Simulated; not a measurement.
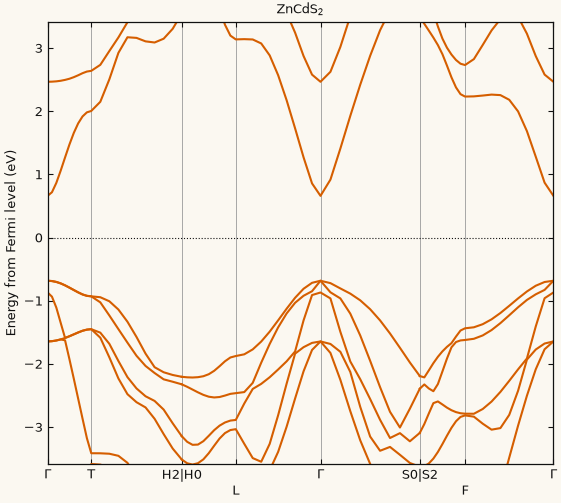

Band structure. Energies are counted from the Fermi level.

Which Bravais lattice do the labels of the path belong to?

Answer. A rhombohedral lattice: the path Γ–T–H2|H0–L–Γ–S0|S2–F–Γ runs through the special points of its Brillouin zone.

System: ZnCdS2 (ordered alloy on zincblende lattice), space group R3m (No. 160), 4 atoms in the primitive cell, relaxed with r2SCAN.

```cif
data_structure
_symmetry_space_group_name_H-M 'P 1'
_symmetry_Int_Tables_number 1
_cell_length_a 6.9539
_cell_length_b 6.9539
_cell_length_c 6.9539
_cell_angle_alpha 33.147
_cell_angle_beta 33.147
_cell_angle_gamma 33.147
_cell_volume 89.49
loop_
_atom_site_label
_atom_site_type_symbol
_atom_site_fract_x
_atom_site_fract_y
_atom_site_fract_z
_atom_site_occupancy
Zn1 Zn 0.00021 0.00021 0.00021 1
Cd1 Cd 0.49800 0.49800 0.49800 1
S1 S 0.36944 0.36944 0.36944 1
S2 S 0.88235 0.88235 0.88235 1
```

Computed with an electronic-structure code: PBE, built-in PAW set, no spin polarisation, no spin-orbit coupling, 8×8×8 k mesh, 420 eV cutoff.

Is there a gap? Give its size, its kind and where the band edges lie.

Answer. A semiconductor. The gap along this path is 1.34 eV and direct: both edges lie at Γ.

How many bands meet at the valence-band top?

Answer. Two bands meet at the valence-band top at Γ: it is doubly degenerate (spin aside). The next level lies only 0.19 eV lower.

What are the direct gaps at F, L and T?

Answer. The direct gaps are 3.67 eV at F, 5.01 eV at L and 2.94 eV at T.

LDA, GGA and most meta-GGA functionals understate gaps. The cell was built by a generator and needn't be a form met in nature. In reduced coordinates of the cell that was run, L is (0.5, 0, 0) and F is (0.5, 0.5, 0).

Time and hardware: the PBE band structure behind this (4 atoms in its input) needed 24 s on 2 threads of Intel Xeon at 2.5 GHz (Skylake/Cascade Lake), with a peak memory of 0.47 GiB. Command: `dft run input.yaml --threads 2 --pin off --max-ram 2211MiB --backend cpu --events-out ev --progress --plain --runs-dir out`. The host was shared, and the program was a development build.
